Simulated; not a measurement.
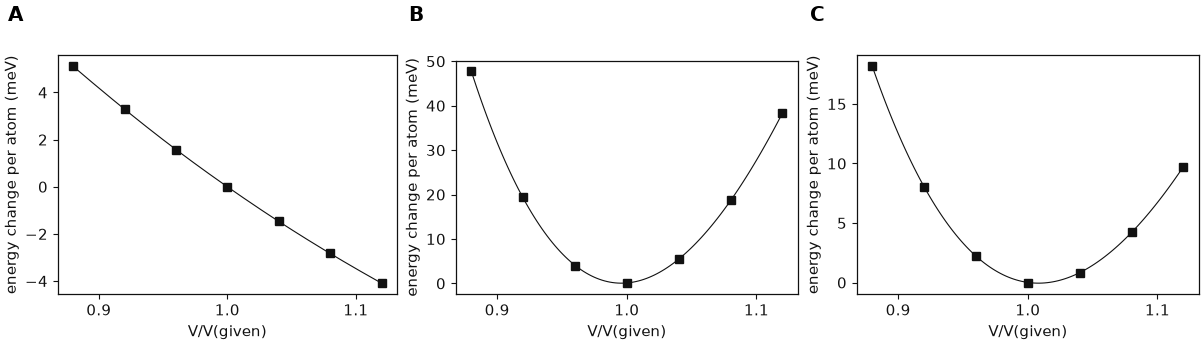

Each panel shows the energy change per atom against V/V(given) for one of these solids: Ca, Fd-3m (No. 227), 92.1 Å³/atom; Hg, P6/mmm (No. 191), 143.5 Å³/atom; Lu, Pm-3m (No. 221), 34.3 Å³/atom.

Computed with an electronic-structure code: plane-wave DFT, scalar-relativistic PAW made under PBE with cores redone for the functional, no dispersion; the given relaxed cell is scaled uniformly, energy at zero smearing counts from the unscaled cell, pressure at the given Fermi-Dirac smearing is positive in compression. Level: BLYP, no spin polarisation.

**Which panel belongs to which solid?**

A is Hg (energy change per atom from −4.09 meV to 5.11 meV); B is Lu (energy change per atom from 0.00 meV to 47.74 meV, V0 34.15 Å³/atom, B0 27.6 GPa); C is Ca (energy change per atom from 0.00 meV to 18.16 meV, V0 92.89 Å³/atom, B0 3.2 GPa).

For Hg, limits of the calculation: no dispersion: the cell expands far past the measured one; the volumes run don't bracket the minimum of the energy, so any equilibrium value is extrapolated.

Timing: 21 timed runs behind this (BLYP equation of state) took 0.75 to 8.6 s of wall time each (median 2 s), on 2 threads of Arm Neoverse V1 (where recorded). Some hosts were shared with other jobs. The program was a development build.
